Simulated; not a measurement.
This input was run:

```
crystal:
  lattice:
    - [0.0, 2.913102, 2.913102]
    - [2.913102, 0.0, 2.913102]
    - [2.913102, 2.913102, 0.0]
  atoms:
    - { symbol: Se, position: [0.5, 0.5, 0.5] }
    - { symbol: "Y", position: [0.0, 0.0, 0.0] }
  symmetry: { tolerance: 0.0003 }
kpoints:
  mp_grid: { grid: [10, 10, 10], shift: [0, 0, 0] }
  band_path:
    path:
      - [0.0, 0.0, 0.0]
      - [0.5, 0.0, 0.5]
      - [0.625, 0.25, 0.625]
      - [0.375, 0.375, 0.75]
      - [0.0, 0.0, 0.0]
      - [0.5, 0.5, 0.5]
      - [0.5, 0.25, 0.75]
      - [0.5, 0.0, 0.5]
    npoints: 8
magnetization:
  spin_polarized: false
scf:
  occupations: { method: fermi_dirac }
  lower_state_search: "off"
  max_iter: 200
hamiltonian:
  pseudopotentials: { kind: paw }
  xc: pbe
basis:
  ecutwfc: 420
  fft_grid_basis: typed
output:
  forces: true
  stress: true
  eigenvalues: true
  bader: true
  populations: true
  elf: true
  write_potential: true
  volumetric_format: npy
  dos:
    e_range: [-12, 8]
    de: 0.05
    projected: { site_lists: { Se: [Se], "Y": ["Y"] } }
checkpoint:
  read: saved_state
```

What does the calculation give for the electronic structure? The path is Γ–X–U–K–Γ–L–W–X.

A metal: 3 bands cross the Fermi level along this path. Bands cross the Fermi level on Γ–X, U–K, K–Γ, Γ–L and W–X, and not on X–U and L–W. At X the nearest levels lie 2.03 eV below and 1.54 eV above the Fermi level.

The structure was built from a prototype or by substitution, so it need not be a known phase.

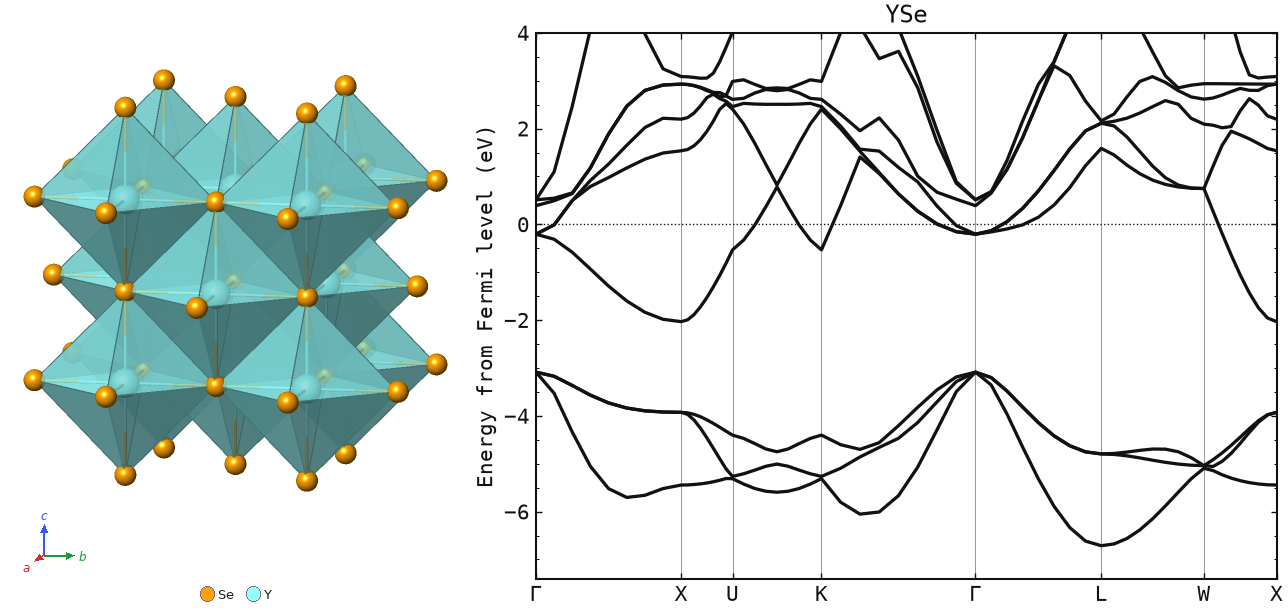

Band structure, beside the structure. Energies are counted from the Fermi level. The path runs straight from each named point to the next.

Run time: the calculation behind this (2 atoms in its input) took 14 s of wall time on one thread (processor not recorded). The program was a development build.
